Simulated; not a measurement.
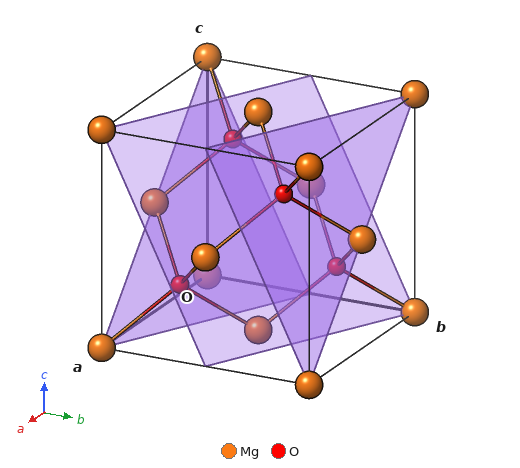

For MgO, the input geometry of an electronic-structure calculation (not necessarily at equilibrium); the starting structure was generated, so it need not be a known form of this composition: every member of one family of equally spaced planes, hx + ky + lz = a whole number, that cuts the unit cell is shaded (one member passes through the origin O, touching the cell only at an edge or corner). Symmetry computed with spglib at a tolerance of 0.002 Å; standard conventional cell.

a = 4.612 Å, b = 4.612 Å, c = 4.612 Å, α = 90.00°, β = 90.00°, γ = 90.00°.

> Index the planes.

(1 2 1); the opposite sign names the same planes. The member next to the origin meets the axes a at 1, b at 1/2, c at 1.

> What is the spacing?

d = 1.883 Å.

> Which atoms of the cell lie in these planes (within 0.03 Å)?

2 of the 4 Mg, 2 of the 4 O.

The PBE single point behind this (2 atoms in its input) took 13 s (wall time) on one thread of Arm Neoverse V1, with a peak memory of 0.26 GiB. The host was shared, so the time is rough. The program was a development build.
